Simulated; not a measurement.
A series of calculations on Na₁₆F

Part 1: Relaxation

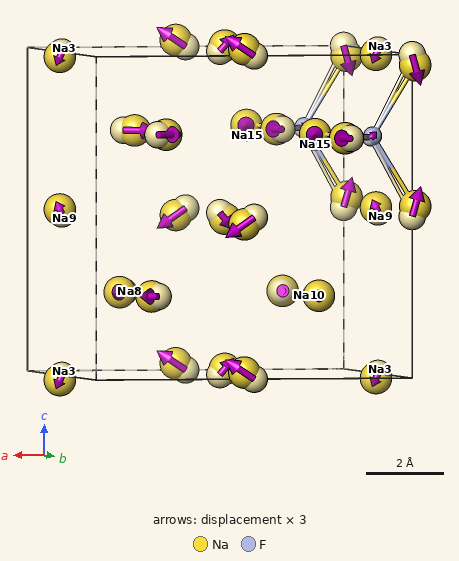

A relaxation of a defect cell of composition Na$_{16}$F. The starting structure is drawn faded, the final one solid; purple arrows show the displacements, magnified 3 times.

The picture is a ball-and-stick view of the cell of the calculation, seen from a free direction.

It is an interstitial F in bcc Na. The run was meant to prepare an end point of a later path (interstitial hop) calculation, from a guessed geometry; whether the relaxed structure still is that end point isn't judged here.

The calculation used DFT LDA, scalar-relativistic, plane waves, PAW. Set-up: plane-wave cutoff 420 eV; k-point mesh 2 × 2 × 2; occupations fermi dirac; smearing width 0.05 eV; no spin polarisation; atoms relaxed in a fixed cell; force threshold 0.03 eV/Å; at most 60 steps.

What happened in the run?

The largest moves, 0.31 Å, are those of Na atoms. Largest moves by element: Na 0.31 Å, F 0.08 Å. The cell doesn't change. Some distances before and after: F–Na 2.447 → 2.169 Å, F–Na 2.355 → 2.168 Å, F–Na 2.327 → 2.168 Å. Among the angles between lasting bonds that change: Na–F–Na 129.2° → 116.7°, Na–F–Na 124.4° → 116.6°, Na–F–Na 99.4° → 106.0°. Over 5 accepted moves (7 points after the start) the energy falls by 0.232 eV per cell of the calculation. Largest force component: 0.37 eV/Å at the start, 0.0031 eV/Å at the end. 2 steps only repeated the SCF at the same geometry. The run took 35 s on 4 threads of Intel(R) Xeon(R) Platinum 8488C (Sapphire Rapids), with other jobs on the host, peak memory 1.4 GiB.

Limits of the set-up: the cell has an odd number of electrons but was run without spin polarisation; the k-point mesh may be coarse for a cell with partly filled bands; the periodic images lie only 8.5 Å apart, so the values are limited by the cell's size.

Part 2: Relaxation

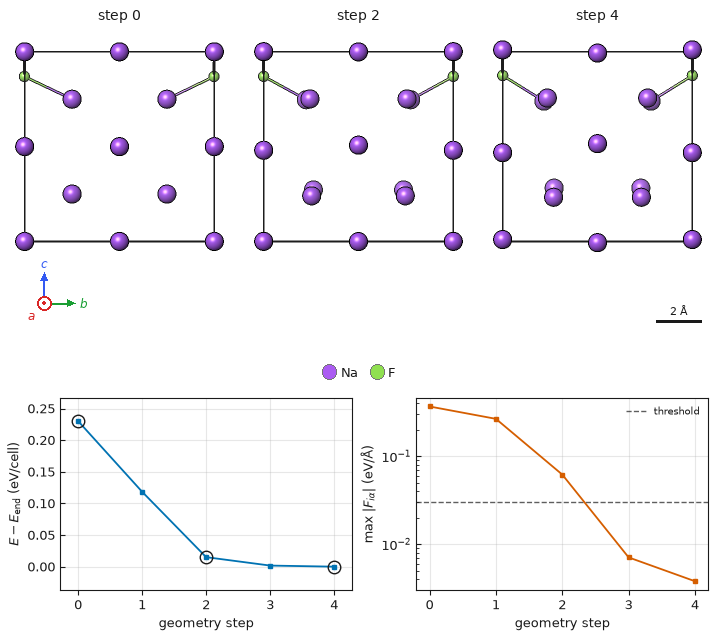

Frames of a relaxation of a defect cell of composition Na16F, marked on the history of the run. The picture is a ball-and-stick view of the cell of the calculation, seen along the a axis.

It is an interstitial F in bcc Na. The run was meant to prepare an end point of a later path (interstitial hop) calculation, from a guessed geometry; whether the relaxed structure still is that end point isn't judged here.

These are results of DFT LDA, scalar-relativistic, plane waves, PAW, not measurements. Set-up: plane-wave cutoff 420 eV; k-point mesh 2 × 2 × 2; occupations fermi dirac; smearing width 0.05 eV; no spin polarisation; atoms relaxed in a fixed cell; force threshold 0.03 eV/Å; at most 60 steps.

> Describe the path.

The largest moves, 0.33 Å, are those of Na atoms. By element the largest moves are Na 0.33 Å, F 0.05 Å. The lattice vectors keep their values. Some distances before and after: F–Na 2.396 → 2.168 Å, F–Na 2.373 → 2.168 Å, F–Na 2.333 → 2.167 Å. Among the angles between lasting bonds that change: Na–F–Na 128.7° → 116.2°, Na–F–Na 125.0° → 116.4°, Na–F–Na 100.8° → 106.2°. The energy falls by 0.230 eV per cell of the calculation in 4 geometry steps. The largest force component goes from 0.37 to 0.0038 eV/Å. Cost: 24 s on 4 threads of Intel(R) Xeon(R) Platinum 8488C (Sapphire Rapids), on a shared host, peak memory 1.4 GiB. From step 0 to 2: Na atoms move most (0.27 Å), energy −0.215 eV per cell of the calculation. From step 2 to 4: Na atoms move most (0.15 Å), energy −15.0 meV per cell of the calculation.

```tsv
step	E − E(0), meV/atom	largest force component, eV/Å
0	0.00	0.3695
1	-6.58	0.2673
2	-12.66	0.0621
3	-13.44	0.0071
4	-13.54	0.0038
```

Limits of the set-up: the cell has an odd number of electrons but was run without spin polarisation; the k-point mesh may be coarse for a cell with partly filled bands; the periodic images lie only 8.5 Å apart, so the values are limited by the cell's size.

Part 3: Path

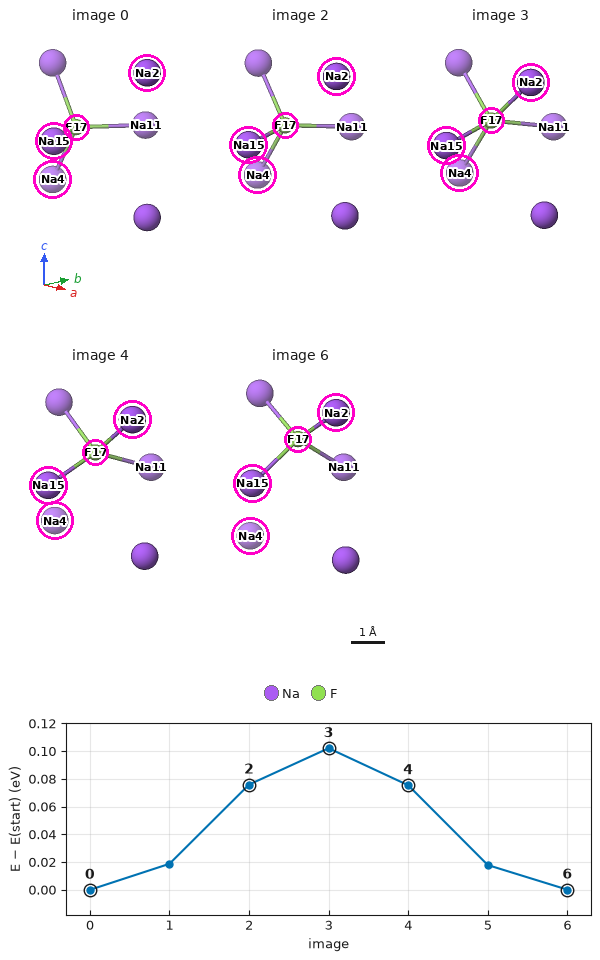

A search for the minimum-energy path of Na with an interstitial F (17 atoms in the cell) by the nudged elastic band. Images are numbered from 0 (start) to 6 (end). The picture is a ball-and-stick view of the atoms within 3.7 Å of the middle of the path, seen from a free direction. The atoms that move most are ringed. Bonds to atoms that aren't drawn are left out.

Theory: DFT LDA, scalar-relativistic, plane waves, PAW.

Input file:
```yaml
crystal:
  lattice:
    - [8.46, 0.0, 0.0]
    - [0.0, 8.46, 0.0]
    - [0.0, 0.0, 8.46]
  atoms:
    - { symbol: Na, position: [-0.00911768, -0.00010883, -0.03222274] }
    - { symbol: Na, position: [0.53104633, -0.00011904, 0.02040922] }
    - { symbol: Na, position: [0.00631537, 0.49986766, -0.01432298] }
    - { symbol: Na, position: [-0.00921786, -0.0001075, 0.53150582] }
    - { symbol: Na, position: [0.24426687, 0.23596285, 0.2494587] }
    - { symbol: Na, position: [0.48465029, 0.4998999, 0.01721894] }
    - { symbol: Na, position: [0.53067947, -0.00011942, 0.47893273] }
    - { symbol: Na, position: [0.7664902, 0.2674547, 0.24954377] }
    - { symbol: Na, position: [0.00637696, 0.49987328, 0.51336348] }
    - { symbol: Na, position: [0.24424131, 0.76380396, 0.24946647] }
    - { symbol: Na, position: [0.25991688, 0.21806731, 0.74955001] }
    - { symbol: Na, position: [0.48453675, 0.49990564, 0.4817936] }
    - { symbol: Na, position: [0.76652793, 0.7323062, 0.24955095] }
    - { symbol: Na, position: [0.71971495, 0.27043122, 0.74953998] }
    - { symbol: Na, position: [0.25993917, 0.78176574, 0.74955047] }
    - { symbol: Na, position: [0.71980105, 0.72939647, 0.74953798] }
    - { symbol: F, position: [0.1254292, -0.00010115, 0.74955297] }
basis:
  ecutwfc: 420.0
kpoints:
  mp_grid: { grid: [2, 2, 2] }
hamiltonian:
  xc: lda
scf:
  occupations: { method: fermi_dirac, width: 0.05 }
  lower_state_search: "off"
neb:
  images: 5
  f_tol: 0.05
  initial_path: linear
  max_iterations: 80
  spring: 1.0
  final_atoms:
    - { symbol: Na, position: [0.03226773, -0.00015344, 0.01006434] }
    - { symbol: Na, position: [0.46787726, -0.00015431, 0.01006946] }
    - { symbol: Na, position: [0.01437462, 0.49994611, -0.00649271] }
    - { symbol: Na, position: [-0.0223658, -0.00012838, 0.46813478] }
    - { symbol: Na, position: [0.25012331, 0.27145619, 0.28122164] }
    - { symbol: Na, position: [0.48579475, 0.49994637, -0.00646867] }
    - { symbol: Na, position: [0.52256455, -0.00012841, 0.46808819] }
    - { symbol: Na, position: [0.75008847, 0.26857918, 0.23302233] }
    - { symbol: Na, position: [-0.01868713, 0.49990469, 0.51549501] }
    - { symbol: Na, position: [0.25012339, 0.72833764, 0.2812698] }
    - { symbol: Na, position: [0.2501333, 0.21742033, 0.73974085] }
    - { symbol: Na, position: [0.51888357, 0.4999041, 0.51545772] }
    - { symbol: Na, position: [0.75008898, 0.73120672, 0.23306367] }
    - { symbol: Na, position: [0.75005031, 0.23550792, 0.75625931] }
    - { symbol: Na, position: [0.2501343, 0.78243186, 0.73972849] }
    - { symbol: Na, position: [0.75005061, 0.7643054, 0.75622519] }
    - { symbol: F, position: [0.25002801, -2.438e-05, 0.8750253] }
  order_check: true
```

Run as
```bash
dft run input.yaml --threads 4 --pin off --max-ram 10240MiB --backend cpu --events-out ev --progress --plain --runs-dir out
```

Question: Describe the mechanism and the energy profile.

Answer: The F atom travels furthest, 1.50 Å from end to end, along [1 0 1], on a path that bends up to 0.28 Å away from the straight line. At the highest image its nearest neighbour (Na) is 2.22 Å away, against 2.17 Å at the start, and the surrounding atoms stand up to 0.66 Å off the mean of their end positions. The barrier is about 0.102 eV in both directions, with image 3 at the top; the ends have the same energy. The band converged in 8 iterations. The largest component of the band force went from 0.53 to 0.011 eV/Å. The climbing image converged on the top of the path. A check of its curvatures didn't confirm a first-order saddle.

Limits of the set-up: the cell has an odd number of electrons but was run without spin polarisation; the k-point mesh may be coarse for a cell with partly filled bands; the periodic images lie only 8.5 Å apart, so the values are limited by the cell's size.

The run took 8.4 min on 4 threads of Intel(R) Xeon(R) Platinum 8488C (Sapphire Rapids), on a shared host, peak memory 2.5 GiB.
